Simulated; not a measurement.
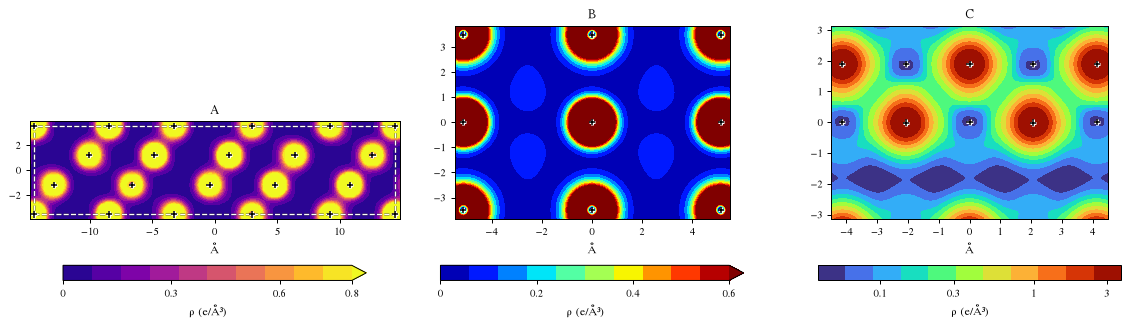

The valence charge density (pseudo) of 3 systems, each on a plane through atoms (crosses mark nuclei in the plane).

The calculation used DFT, PBE, plane waves, PAW.

System 1: AlN, the (101) plane of the conventional cell. Space group P2₁/m; started from the h-MgO (five-fold) prototype, which need not be the ambient phase; changed on purpose from its base cell (shear xy strain +5.3%); computed pressure about 5 GPa in this cell.

System 2: Bi2Se2S, the (110) plane of the conventional cell. Space group R-3m; started from the tetradymite prototype, which need not be the ambient phase; computed pressure about 2 GPa in this cell.

System 3: KCl, the (100) plane of the conventional cell. Space group R-3m; started from the CsCl prototype, which need not be the ambient phase; changed on purpose from its base cell (epitaxial 111 strain -3.9%).

```
K Cl
1.0
     3.62522   -3.62522    0.00000
     0.00000    3.62522   -3.62522
     4.03474    4.03474    4.03474
K Cl
3 3
Direct
  0.00000 0.00000 0.00000
  0.66667 0.33333 0.33333
  0.33333 0.66667 0.66667
  0.33333 0.66667 0.16667
  0.00000 0.00000 0.50000
  0.66667 0.33333 0.83333
```

### Match each panel to its system.

Panel A is system 2, Bi2Se2S: the plane holds Bi, Se and S. Bi–Se (2.84 Å): ρ at the midpoint is about 0.34 e/Å³. Panel B is system 3, KCl: the plane holds K and Cl. K–Cl (3.49 Å): the density is about 0.05 e/Å³ at the midpoint. Panel C is system 1, AlN: the plane holds Al and N. Al–N (1.90 Å): ρ at the midpoint is about 0.67 e/Å³.

Time and hardware: 3 timed runs behind this (PBE single point; inputs of 2 to 5 atoms) took 1.9 to 29 s of wall time each, on 2 to 4 threads of Arm Neoverse N1 (where recorded). Launch command of the longest: `dft run input.yaml --threads 2 --pin off --max-ram 2211MiB --backend cpu --events-out ev --progress --plain --runs-dir out`. Some hosts were shared, so the times are rough. The program was a development build.
